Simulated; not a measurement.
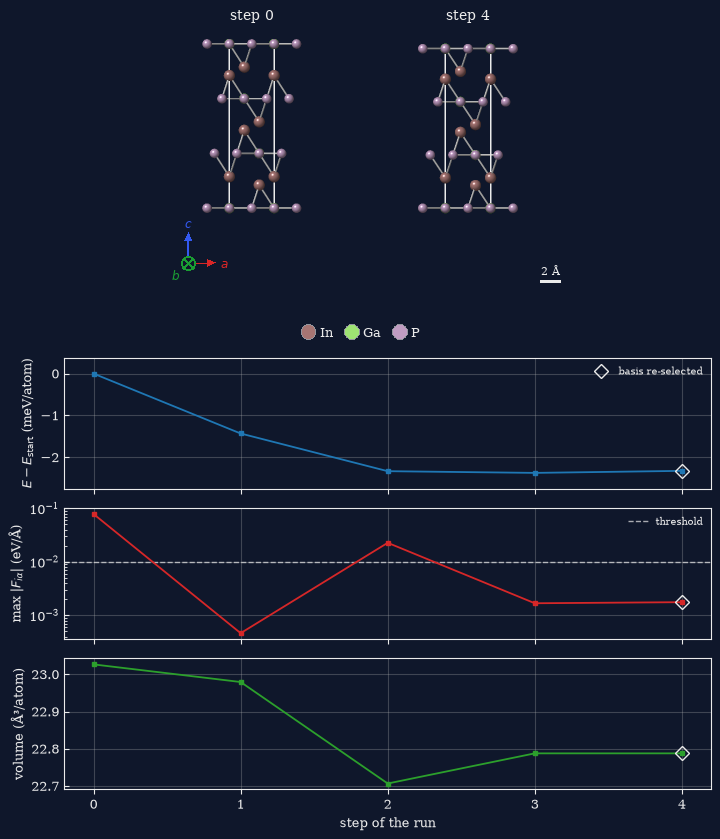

First and last geometry of a relaxation of crystalline In₂GaP₃ (a generated structure, set up in R-3m), with the history of the run. Style: ball-and-stick. Shown: the conventional cell (3 times the calculation's cell), along the b axis. Lengths and directions refer to the drawn axes.

The calculation used DFT PBE, scalar-relativistic, plane waves, PAW. Settings: plane-wave cutoff 420 eV; k-point mesh 12 × 12 × 12; occupations gaussian; smearing width 0.1 eV; no spin polarisation; cell and atoms relaxed; force threshold 0.01 eV/Å; at most 80 steps.

What do the curves and the structures tell?

It converged. Over 3 accepted moves (4 points after the start) the energy falls by 2.3 meV per atom. The largest force component goes from 0.078 to 0.0018 eV/Å. The pressure goes from 0.09 to −0.01 GPa. At 1 point the geometry stayed and the basis and grid were re-selected for the new cell (energy shift of less than 0.05 meV per atom at most each time). The largest moves relative to the cell, 0.024 Å, are those of In atoms. P and Ga stay in place. The drawn cell changes as follows: a = b 5.320 → 5.370 Å (+0.9 %), c 16.911 → 16.424 Å (−2.9 %); the volume changes by −1.0 %. Among the contacts that change: In–P 2.835 → 2.805 Å, Ga–P 2.660 → 2.685 Å. The space group stays R-3m (No. 166).

Time and hardware: the PBE cell relaxation behind this (6 atoms in its input) took 4.2 min on one thread of Arm Neoverse V1, with a peak memory of 0.89 GiB. Command: `dft run input.yaml --threads 1 --pin off --max-ram 2560MiB --backend cpu --events-out ev --progress --plain --runs-dir out`. The host was shared, and the program was a development build.
